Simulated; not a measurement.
Run report: RbYbO₂, density-of-states calculation (part 2 of 3)

RbYbO₂ (R-3m, 4 atoms in the cell); DFT PBE+U by linear response, scalar-relativistic, plane waves, PAW, spin-polarised; cutoff 420 eV, 6×6×6 k-mesh, Gaussian smearing of 0.05 eV, collinear spins. It belongs to a series of runs on one base structure; here: U by linear-response.

Geometry of the input (Å; fractional positions):
```
1.7067  0.9854  6.4006
-1.7067  0.9854  6.4006
0.0000  -1.9707  6.4006
Rb 0.5000  0.5000  0.5000
Yb 0.0000  0.0000  0.0000
O  0.2746  0.2746  0.2746
O  0.7254  0.7254  0.7254
```

The program's output, continued:
```
SCF iter   1: F=—  HF=-18201.335830 eV  |F-HF|=—  |Δ(HF+E_count)|=         —  Δρ=7.22e-2 (↑3.61e-2 ↓7.22e-2)  dr2=1.29e1  dr2_m=3.03e-1  M=1.049 μB ∫|m|=1.164 μB  β_m=1.00  ethr=3.10e-3  ⟨swp⟩=8.1  Hψ=9798  notcnv=0
preconditioner: auto → Kerker (q_TF=auto, 2.569 Å⁻¹)  [metal: Δε(μ)=0.010 eV  Ē_g=11.851 eV  σ=0.050 eV  W_gap=0.11  n_scr=22 (ndim 8)  ℏωp=29.6 eV  f_vac=0.000  D(μ)=5.94/eV (n_scr^D=68)]
spin=Collinear: Kerker preconditioning applied to the charge; magnetization (m = ρ↑ − ρ↓) channel mixes plain (no charge-response kernel on spin).
SCF iter   2: F=—  HF=-18200.804334 eV  |F-HF|=—  |Δ(HF+E_count)|=   5.31e-1  Δρ=7.27e-2 (↑2.85e-2 ↓7.27e-2)  dr2=3.87e0  dr2_m=1.14e0  M=0.771 μB ∫|m|=0.800 μB  β_m=0.30  ethr=3.10e-3  ⟨swp⟩=3.7  Hψ=4616  notcnv=0  defer=68
SCF iter   3: F=—  HF=-18200.548590 eV  |F-HF|=—  |Δ(HF+E_count)|=   2.56e-1  Δρ=4.05e-2 (↑2.75e-2 ↓4.05e-2)  dr2=5.93e0  dr2_m=4.12e-2  M=1.000 μB ∫|m|=1.038 μB  β_m=1.00  ethr=3.10e-3  ⟨swp⟩=3.7  Hψ=4254  notcnv=0  defer=93
SCF iter   4: F=—  HF=-18200.115048 eV  |F-HF|=—  |Δ(HF+E_count)|=   4.34e-1  Δρ=1.69e-2 (↑1.68e-2 ↓1.69e-2)  dr2=1.64e0  dr2_m=1.22e-3  M=1.000 μB ∫|m|=1.038 μB  β_m=0.30  ethr=3.10e-3  ⟨swp⟩=3.4  Hψ=3900  notcnv=0  defer=68
SCF iter   5: F=—  HF=-18200.420442 eV  |F-HF|=—  |Δ(HF+E_count)|=   3.05e-1  Δρ=1.34e-2 (↑1.10e-2 ↓1.34e-2)  dr2=7.95e-1  dr2_m=2.38e-3  M=1.000 μB ∫|m|=1.034 μB  β_m=1.00  ethr=3.10e-3  ⟨swp⟩=3.8  Hψ=3892  notcnv=0  defer=73
SCF iter   6: F=—  HF=-18201.452373 eV  |F-HF|=—  |Δ(HF+E_count)|=    1.03e0  Δρ=1.11e-1 (↑1.63e-2 ↓1.11e-1)  dr2=9.99e0  dr2_m=1.45e0  M=0.628 μB ∫|m|=0.652 μB  β_m=0.30  ethr=1.77e-3  ⟨swp⟩=4.8  Hψ=4897  notcnv=0  defer=77
SCF iter   7: F=—  HF=-18200.223531 eV  |F-HF|=—  |Δ(HF+E_count)|=    1.23e0  Δρ=8.64e-3 (↑8.64e-3 ↓4.14e-3)  dr2=6.32e-2  dr2_m=1.02e-2  M=1.000 μB ∫|m|=1.029 μB  β_m=1.00  ethr=1.77e-3  ⟨swp⟩=4.2  Hψ=4457  notcnv=0  defer=82
SCF iter   8: F=—  HF=-18200.364532 eV  |F-HF|=—  |Δ(HF+E_count)|=   1.41e-1  Δρ=5.51e-3 (↑5.46e-3 ↓5.51e-3)  dr2=1.33e-2  dr2_m=1.30e-2  M=1.000 μB ∫|m|=1.038 μB  β_m=1.00  ethr=1.40e-4  ⟨swp⟩=3.4  Hψ=3672  notcnv=0  defer=76
SCF iter   9: F=—  HF=-18200.528364 eV  |F-HF|=—  |Δ(HF+E_count)|=   1.64e-1  Δρ=9.98e-3 (↑2.09e-3 ↓9.98e-3)  dr2=5.10e-2  dr2_m=1.90e-2  M=1.000 μB ∫|m|=1.041 μB  β_m=1.00  ethr=2.95e-5  ⟨swp⟩=2.5  Hψ=3515  notcnv=0  defer=76
SCF iter  10: F=—  HF=-18200.731608 eV  |F-HF|=—  |Δ(HF+E_count)|=   2.03e-1  Δρ=1.34e-2 (↑4.46e-3 ↓1.34e-2)  dr2=2.09e-1  dr2_m=1.23e-2  M=1.000 μB ∫|m|=1.041 μB  β_m=1.00  ethr=2.95e-5  ⟨swp⟩=2.4  Hψ=3964  notcnv=0  defer=76
SCF iter  11: F=—  HF=-18200.839546 eV  |F-HF|=—  |Δ(HF+E_count)|=   1.08e-1  Δρ=7.71e-3 (↑5.38e-3 ↓7.71e-3)  dr2=1.18e-1  dr2_m=9.07e-4  M=1.000 μB ∫|m|=1.034 μB  β_m=1.00  ethr=2.95e-5  ⟨swp⟩=3.1  Hψ=3611  notcnv=0  defer=76
SCF iter  12: F=—  HF=-18200.915671 eV  |F-HF|=—  |Δ(HF+E_count)|=   7.61e-2  Δρ=6.32e-3 (↑5.23e-3 ↓6.32e-3)  dr2=9.32e-2  dr2_m=2.36e-4  M=1.000 μB ∫|m|=1.030 μB  β_m=0.30  ethr=2.95e-5  ⟨swp⟩=2.0  Hψ=3641  notcnv=0  defer=75
Mixer restart at iter 12: flushing history
spin-set hold released at iteration 12 (site moments contracting): the magnetisation degrees of freedom join the quasi-Newton model from the next iteration; the mixer history was flushed
SCF iter  13: F=—  HF=-18200.944615 eV  |F-HF|=—  |Δ(HF+E_count)|=   2.89e-2  Δρ=3.26e-3 (↑2.52e-3 ↓3.26e-3)  dr2=3.04e-2  dr2_m=2.13e-4  M=1.000 μB ∫|m|=1.028 μB  β_m=0.51  ethr=2.95e-5  ⟨swp⟩=3.0  Hψ=4105  notcnv=0  defer=76
SCF iter  14: F=—  HF=-18200.996335 eV  |F-HF|=—  |Δ(HF+E_count)|=   5.17e-2  Δρ=3.03e-3 (↑1.84e-3 ↓3.03e-3)  dr2=2.10e-2  dr2_m=3.97e-4  M=1.000 μB ∫|m|=1.025 μB  β_m=0.51  ethr=2.95e-5  ⟨swp⟩=2.5  Hψ=3474  notcnv=0  defer=74
SCF iter  15: F=—  HF=-18200.996922 eV  |F-HF|=—  |Δ(HF+E_count)|=   5.88e-4  Δρ=1.07e-3 (↑6.33e-4 ↓1.07e-3)  dr2=3.30e-3  dr2_m=1.60e-4  M=1.000 μB ∫|m|=1.022 μB  β_m=0.76  ethr=2.95e-5  ⟨swp⟩=2.8  Hψ=3545  notcnv=0  defer=75
SCF iter  16: F=—  HF=-18200.999090 eV  |F-HF|=—  |Δ(HF+E_count)|=   2.17e-3  Δρ=6.68e-4 (↑5.17e-4 ↓6.68e-4)  dr2=1.19e-3  dr2_m=4.03e-5  M=1.000 μB ∫|m|=1.021 μB  β_m=0.85  ethr=7.33e-6  ⟨swp⟩=2.0  Hψ=3678  notcnv=0  defer=75
SCF iter  17: F=—  HF=-18201.000615 eV  |F-HF|=—  |Δ(HF+E_count)|=   1.52e-3  Δρ=3.71e-4 (↑3.13e-4 ↓3.71e-4)  dr2=1.90e-4  dr2_m=1.99e-5  M=1.000 μB ∫|m|=1.021 μB  β_m=0.92  ethr=2.65e-6  ⟨swp⟩=2.0  Hψ=3187  notcnv=0  defer=75
SCF iter  18: F=—  HF=-18201.001780 eV  |F-HF|=—  |Δ(HF+E_count)|=   1.17e-3  Δρ=2.54e-4 (↑1.41e-4 ↓2.54e-4)  dr2=7.08e-5  dr2_m=7.23e-6  M=1.000 μB ∫|m|=1.021 μB  β_m=0.96  ethr=4.23e-7  ⟨swp⟩=2.1  Hψ=3199  notcnv=0  defer=75
SCF iter  19: F=—  HF=-18201.002159 eV  |F-HF|=—  |Δ(HF+E_count)|=   3.79e-4  Δρ=1.27e-4 (↑8.52e-5 ↓1.27e-4)  dr2=2.72e-5  dr2_m=1.94e-6  M=1.000 μB ∫|m|=1.021 μB  β_m=0.98  ethr=1.57e-7  ⟨swp⟩=2.8  Hψ=3499  notcnv=0  defer=75
SCF iter  20: F=—  HF=-18201.002306 eV  |F-HF|=—  |Δ(HF+E_count)|=   1.47e-4  Δρ=4.89e-5 (↑4.61e-5 ↓4.89e-5)  dr2=3.26e-5  dr2_m=7.29e-8  M=1.000 μB ∫|m|=1.021 μB  β_m=0.99  ethr=6.05e-8  ⟨swp⟩=2.9  Hψ=3522  notcnv=0  defer=75
SCF iter  21: F=—  HF=-18201.002299 eV  |F-HF|=—  |Δ(HF+E_count)|=   7.16e-6  Δρ=2.47e-5 (↑2.00e-5 ↓2.47e-5)  dr2=5.31e-6  dr2_m=4.08e-8  M=1.000 μB ∫|m|=1.021 μB  β_m=0.95  ethr=6.05e-8  ⟨swp⟩=2.0  Hψ=2567  notcnv=0  defer=75
SCF iter  22: F=—  HF=-18201.002300 eV  |F-HF|=—  |Δ(HF+E_count)|=   1.23e-6  Δρ=1.94e-5 (↑1.56e-5 ↓1.94e-5)  dr2=1.61e-6  dr2_m=1.02e-8  M=1.000 μB ∫|m|=1.021 μB  β_m=0.98  ethr=1.18e-8  ⟨swp⟩=2.0  Hψ=3139  notcnv=0  defer=75
SCF iter  23: F=—  HF=-18201.002300 eV  |F-HF|=—  |Δ(HF+E_count)|=   3.85e-7  Δρ=9.76e-6 (↑8.45e-6 ↓9.76e-6)  dr2=2.35e-7  dr2_m=9.28e-10  M=1.000 μB ∫|m|=1.021 μB  β_m=0.82  ethr=3.58e-9  ⟨swp⟩=2.0  Hψ=3067  notcnv=0  defer=75
iter 24 met the thresholds in force, and the SCF goes on: an eigenvalue changes by 1.56 meV, over its tolerance of 0.50 meV (output.eigenvalues, Limitations)
SCF iter  24: F=-18201.002300 eV  HF=-18201.002300 eV  |F-HF|=2.91e-8  |Δ(HF+E_count)|=   2.03e-7  Δρ=4.32e-6 (↑4.21e-6 ↓4.32e-6)  dr2=7.85e-8  dr2_m=1.22e-10  M=1.000 μB ∫|m|=1.021 μB  β_m=0.84  ethr=2.22e-10  ⟨swp⟩=16.0  Hψ=19084  notcnv=0
iter 25 met the thresholds in force, and the SCF goes on: an eigenvalue changes by 0.37 meV, over its tolerance of 0.07 meV (output.eigenvalues, Limitations)
SCF iter  25: F=-18201.002300 eV  HF=-18201.002300 eV  |F-HF|=7.13e-9  |Δ(HF+E_count)|=   1.97e-8  Δρ=3.62e-6 (↑3.62e-6 ↓3.59e-6)  dr2=2.97e-8  dr2_m=1.37e-11  M=1.000 μB ∫|m|=1.021 μB  β_m=1.00  ethr=1.74e-10  ⟨swp⟩=7.4  Hψ=13776  notcnv=0
Mixer restart at iter 25: flushing history
SCF iter  26: F=-18201.002300 eV  HF=-18201.002300 eV  |F-HF|=1.28e-7  |Δ(HF+E_count)|=   3.95e-8  Δρ=7.63e-6 (↑7.31e-6 ↓7.63e-6)  dr2=1.31e-7  dr2_m=5.42e-11  M=1.000 μB ∫|m|=1.021 μB  β_m=1.00  ethr=6.60e-11  ⟨swp⟩=2.0  Hψ=3101  notcnv=0  κ⁻¹=1.0e0(r=1)
SCF iter  27: F=-18201.002300 eV  HF=-18201.002300 eV  |F-HF|=2.42e-9  |Δ(HF+E_count)|=   3.24e-8  Δρ=1.09e-6 (↑1.04e-6 ↓1.09e-6)  dr2=2.52e-9  dr2_m=1.06e-11  M=1.000 μB ∫|m|=1.021 μB  ethr=6.60e-11  ⟨swp⟩=7.7  Hψ=13317  notcnv=0
SCF 2 converged in 27 iterations: F = -18201.002300 eV  dr2 = 2.52e-9
  greatest PAW one-centre occupation: 0.998 electrons in one spin orbital (limit 2), on the Yb atom at site 1 (counted from 0), in its partial waves of l = 0
Symmetry: 4 space group operations
k-points: 68 of 216
Initial density: read from a saved state, or passed on in memory by an earlier SCF of this step, an earlier step, the calling program or the single point that the run made first
Starting moments: Σ|m| = 1 μB on 1 of 4 sites; this step starts from the density that it was given
Initial wavefunctions: those read from a saved state, or passed on in memory by an earlier step or the calling program
iter 1 solved again at ethr=5.60e-12 eV; its pass at ethr=2.22e-6 eV (dr2=2.52e-9 eV) is discarded
SCF iter   1: F=—  HF=-18201.002300 eV  |F-HF|=—  |Δ(HF+E_count)|=         —  Δρ=1.09e-6 (↑1.04e-6 ↓1.09e-6)  dr2=2.52e-9  dr2_m=1.06e-11  M=1.000 μB ∫|m|=1.021 μB  ethr=5.60e-12  ⟨swp⟩=1.0  Hψ=22429  notcnv=0
preconditioner: auto → Resta (q_TF=auto, 2.569 Å⁻¹)  ε∞=4.7  [insulator: Δε(μ)=3.117 eV  Ē_g=15.691 eV  σ=0.050 eV  W_gap=1.00  n_scr=22 (ndim 8)  ℏωp=30.3 eV  f_vac=0.029  D(μ)=0.00/eV (n_scr^D=0)  ε∞_Penn≈4.7]
spin=Collinear: Resta preconditioning applied to the charge; magnetization (m = ρ↑ − ρ↓) channel mixes plain (no charge-response kernel on spin).
SCF iter   2: F=—  HF=-18201.002284 eV  |F-HF|=—  |Δ(HF+E_count)|=   1.64e-5  Δρ=1.56e-5 (↑1.56e-5 ↓1.29e-5)  dr2=1.49e-7  dr2_m=2.18e-8  M=1.000 μB ∫|m|=1.021 μB  ethr=2.22e-6  ⟨swp⟩=2.0  Hψ=17920  notcnv=0
SCF iter   3: F=-18201.002300 eV  HF=-18201.002300 eV  |F-HF|=1.32e-9  |Δ(HF+E_count)|=   1.64e-5  Δρ=9.33e-7 (↑7.59e-7 ↓9.33e-7)  dr2=1.23e-9  dr2_m=4.00e-11  M=1.000 μB ∫|m|=1.021 μB  ethr=2.22e-10  ⟨swp⟩=2.0  Hψ=10180  notcnv=0
an SCF along what the orbitals of the run's state read of its open shells (or to have them read: on a GPU, or by another smearing), with 8 of the crystal's symmetry operations given up (68 k-points in place of 32), reached no lower state that the run goes on to. This is no proof of a minimum
Symmetry: 6 space group operations
k-points: 40 of 216
iter 1 solved again at ethr=5.60e-12 eV; its pass at ethr=2.22e-6 eV (dr2=2.52e-9 eV) is discarded
SCF iter   1: F=—  HF=-18201.002300 eV  |F-HF|=—  |Δ(HF+E_count)|=         —  Δρ=1.09e-6 (↑1.04e-6 ↓1.09e-6)  dr2=2.52e-9  dr2_m=1.06e-11  M=1.000 μB ∫|m|=1.021 μB  ethr=5.60e-12  ⟨swp⟩=1.0  Hψ=13206  notcnv=0
spin=Collinear: Resta preconditioning applied to the charge; magnetization (m = ρ↑ − ρ↓) channel mixes plain (no charge-response kernel on spin).
SCF iter   2: F=—  HF=-18201.002282 eV  |F-HF|=—  |Δ(HF+E_count)|=   1.76e-5  Δρ=9.59e-6 (↑9.59e-6 ↓5.40e-6)  dr2=4.05e-8  dr2_m=1.05e-8  M=1.000 μB ∫|m|=1.021 μB  ethr=2.22e-10  ⟨swp⟩=4.3  Hψ=14222  notcnv=0
SCF iter   3: F=-18201.002300 eV  HF=-18201.002300 eV  |F-HF|=3.82e-10  |Δ(HF+E_count)|=   1.76e-5  Δρ=5.19e-7 (↑5.19e-7 ↓5.11e-7)  dr2=4.32e-10  dr2_m=3.46e-12  M=1.000 μB ∫|m|=1.021 μB  ethr=2.22e-10  ⟨swp⟩=2.0  Hψ=5794  notcnv=0
an SCF along what the orbitals of the run's state read of its open shells (or to have them read: on a GPU, or by another smearing), with 6 of the crystal's symmetry operations given up (40 k-points in place of 32), reached no lower state that the run goes on to. This is no proof of a minimum
SCF converged after 27 iterations
an eigenvalue changed by more than its tolerance at an iteration that met the thresholds in force, so the SCF went on 2 times, its first undamped step at iteration 25: the last check found none over its tolerance
Magnetization: 1.0000 μB (23.0000 up, 22.0000 down)
Absolute magnetization: 1.0194 μB (∫|ρ↑−ρ↓|, with the PAW one-centre terms)
Spin contamination: 0.0003 ħ² per cell (⟨S²⟩ above its minimum at these occupations)
Per-site moments (μB) at R_I (Å): [(0.0005057502785288161, 1.179751432067505), (0.9852616316087992, 0.9365950740321474), (0.0023000068211130823, 0.9365950740321476), (0.0023000068211126708, 0.9365950740321474)]
Free energy (F): -18201.002300 eV
Harris-Foulkes:  -18201.002300 eV  (|F-HF|=2.42e-9)
Internal energy: -18201.002300 eV  (E = F + TS)
E sigma→0 (E₀):  -18201.002300 eV
Fermi energy:    11.465467 eV
--- Per-component energies (eV) ---
  E_band       = -59.691063
  E_kinetic    = 921.605086
  E_local      = -8287.400372  (includes V_loc(G=0)·N_el)
  E_nonlocal   = 764.626196
  E_hartree    = 3541.445658
  E_xc         = -454.876157
  E_vxc        = -546.205655  (∫ρ·V_xc dr)
  E_hubbard    = 0.155645  (on-site DFT+U / exact-exchange correction)
  E_vhub       = -53.325283  (the Hubbard potential's part of the band-sum identity)
  E_paw        = -10256.849211  (= ΣΔE_a)
  E_vpaw       = 58.111893  (= ΣTr[D̂ρ^β])
  E_aug_tail   = 0.004861  (compensation charges beyond the density's cutoff)
  E_ewald      = -4429.714007
  E_smearing   = -0.000000  (= −TS)
  E_closure    = -0.000000  (closes the sum)
  Σ components = -18201.002300   (vs F -18201.002300, Δ=0.00e0)
--- Forces (eV/Å), atoms counted from 1 ---
  atom   1  Rb     0.00000000     0.00000000    -0.00000000
  atom   2  Yb    -0.00000000    -0.00000000     0.00000000
  atom   3  O      0.00000000    -0.00000000    -0.07119968
  atom   4  O     -0.00000000     0.00000000     0.07119968
  max |Σ_I F_I| component: 4.16e-17 eV/Å
--- Stress (GPa, compression-positive) ---
        3.973885       0.000000      -0.000000
        0.000000       3.973885       0.000000
       -0.000000       0.000000       4.411153
  P = ⅓ Tr σ = 4.1196 GPa (41.196 kbar)
--- Band table (eV; the first three rows and the last of 64) ---
  k-point 0 ↑: bands = ["-41.5088", "-15.9481", "-13.5891", "-13.0695", "-13.0695", "-6.1717", "-5.3214", "0.2099", "0.8716", "0.8716", "2.7717", "3.8271", "3.8271", "3.9045", "3.9652", "4.0177", "4.0177", "7.0082", "7.7939", "7.7939", "9.7392", "9.8665", "9.8665", "13.6927", "15.2490", "16.3348", "16.3348", "17.4818"]
  k-point 1 ↑: bands = ["-41.5005", "-15.8735", "-13.5307", "-13.2892", "-13.1048", "-5.9138", "-5.4170", "0.2371", "0.3395", "0.7538", "2.7370", "3.8361", "3.8459", "3.8698", "3.9795", "3.9954", "4.0218", "7.3931", "7.8971", "7.9903", "9.0184", "9.6286", "9.6682", "14.7220", "15.5535", "16.3613", "16.9514", "17.1183"]
  k-point 2 ↑: bands = ["-41.4839", "-15.7181", "-13.7004", "-13.3954", "-13.1749", "-5.7711", "-5.2927", "-0.5722", "0.3107", "0.5306", "2.6891", "3.8034", "3.8777", "3.8864", "3.9963", "4.0182", "4.0418", "7.3882", "7.9066", "8.2668", "8.6724", "9.3169", "9.4968", "14.8541", "15.2089", "16.8537", "17.3888", "17.9908"]
  k-point 31 ↓: bands = ["-41.0801", "-15.9535", "-13.3181", "-12.7565", "-12.7565", "-6.2983", "-5.0356", "0.2014", "0.8725", "0.8725", "4.2807", "4.2807", "4.3265", "4.6971", "4.7121", "4.7121", "7.5120", "7.8666", "7.8666", "8.7819", "9.8240", "9.8240", "13.1058", "14.5045", "15.5594", "16.5635", "16.5635", "17.0651"]
Occupation matrices written to [file]
--- Löwdin populations: 4 sites ---
  site symbol       q [e]    m [muB]
     0     Rb      8.0846     0.0004
     1     Yb     23.1986     0.9754
     2      O      6.7673     0.0098
     3      O      6.7673     0.0098
  spilling = 0.004048 (of n_electrons = 45.000000)
--- Occupation matrices: 1 shell (run DFT+U table (ortho-atomic); ε = 8.31e-4) ---
  Yb1 f_4F: site group D3d (-3m)
  Yb1 f_4F up     Tr n = 6.9948  λ = 0.999 0.999 0.999 0.999 0.999 0.999 0.999  [7× z3 0.14 Eu(0.57)]
  Yb1 f_4F dn     Tr n = 6.0269  λ = 0.030 0.999 0.999 0.999 1.000 1.000 1.000  [z3 0.52 A2u(1.00) | 6× xz2 0.17 Eu(0.67)]
  Tr n, λ and their labels are of the run-group-symmetrised matrices; stabiliser: 12 of 24 elements of G0×{1,Θ} (closed), max defect 6.7e-15 at τ = 1.8e-4
```

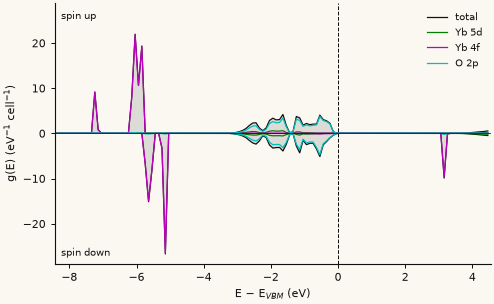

Fig. 1: Density of states (projected on Löwdin-orthogonalised atomic shells), with energies from the valence-band top. There is a gap of 3.12 eV on the k-point mesh.

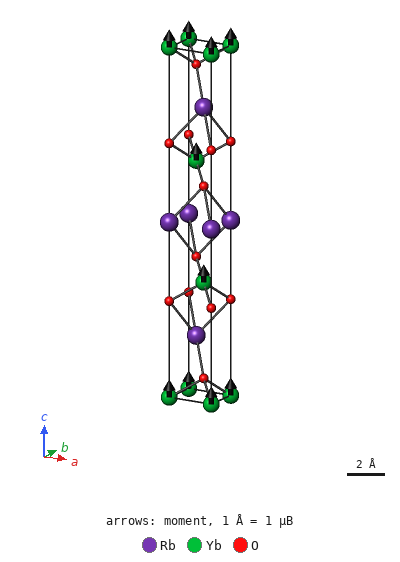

Fig. 2: Magnetic moments of the sites as black arrows (ball-and-stick view of the cell 3 times as large as that of the calculation, set on its symmetry axes, seen slightly off an axis); small moments hardly show. The run is collinear, so the axis drawn is arbitrary. Site moments: Yb2 (0.99 μB). They are counted near the atoms and needn't add up to the moment of the cell. Atoms are counted from 1 in the order of the input.

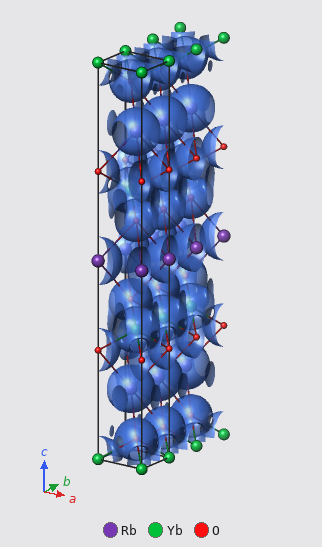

Fig. 3: Isosurface of the valence electron density at 0.3 e/Å³ (blue), seen slightly off an axis. Sticks mark near contacts. The outline is the cell set on symmetry axes. At this value the density is joined into sheets; it holds about 90 % of the electrons treated as valence (semicore included). It is pinched off along the Rb–O (2.86 Å) contacts. On the grid the lowest density along these lines, outside the cores, is 0.44 e/Å³ (Yb–O, 2.27 Å) and 0.13 e/Å³ (Rb–O, 2.86 Å). The plotted fields are those of the smooth pseudo-waves, so they aren't physical inside the PAW spheres.

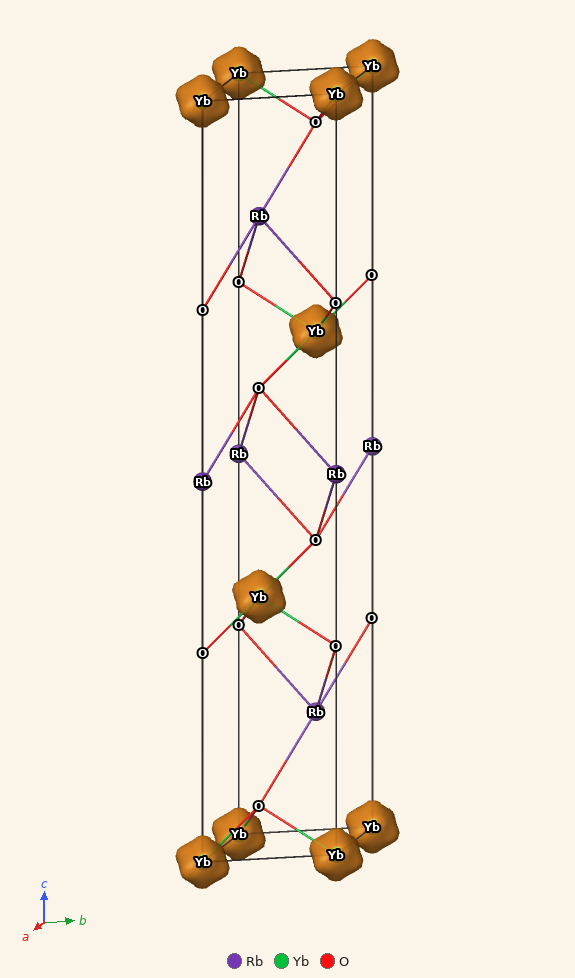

Fig. 4: Isosurfaces of the spin density (up minus down) at +0.3 (orange) and −0.3 e/Å³ (purple), seen slightly off an axis. Sticks mark near contacts. The outline is the cell set on symmetry axes. The cell of the calculation (4 atoms) carries 1.0 μB net. Only one sign reaches the isovalue.

Cost: the run behind this (4 atoms in its input) took 78 s (wall time) on 4 threads of Arm Neoverse V2, with a peak memory of 0.95 GiB. Command: `dft run input.yaml --threads 4 --pin off --max-ram 6144MiB --backend cpu --events-out ev --progress --plain --runs-dir out`. The host was shared with other jobs. The program was a development build.
